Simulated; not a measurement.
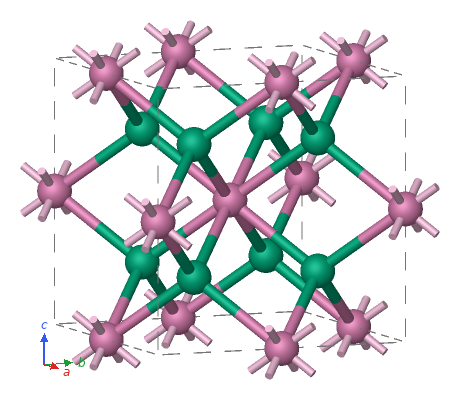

The net above was derived from one of the structures below (computed or model cells, partly hypothetical) by pruning terminal atoms and folding two-connected atoms into edges (only the bonds listed count; of a layer or chain structure one layer or chain is shown).

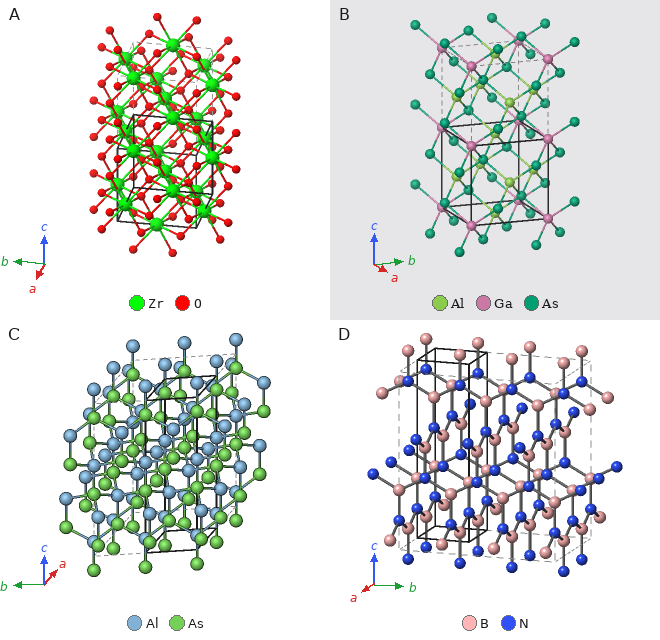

A: ZrO2 (bonds: O–Zr below 2.5 Å)
B: Al3GaAs4 (bonds: Al–As below 2.8 Å and As–Ga below 2.8 Å)
C: AlAs (bonds: Al–As below 2.8 Å)
D: BN (bonds: B–N below 1.7 Å)
All are geometries used in or obtained from electronic-structure calculations.

Which structure gives this net?

Answer. A, ZrO2: a binodal (4,8)-connected, three-periodic net; O is a 4-connected node; Zr is an 8-connected node, in the ratio 2:1. It is the flu net, known from fluorite. The others give a uninodal 4-connected, three-periodic net (B), a binodal (4,4)-connected, three-periodic net (C) and a uninodal 3-connected, three-periodic net (D).

Cost: 4 timed runs behind this (inputs of 3 to 8 atoms) needed 2 s to 5.9 min of wall time each, on one thread of Intel Xeon 6975P-C (Granite Rapids) or Intel Xeon at 2.5 GHz (Skylake/Cascade Lake). The hosts were shared, so the times are rough. The program was a development build.
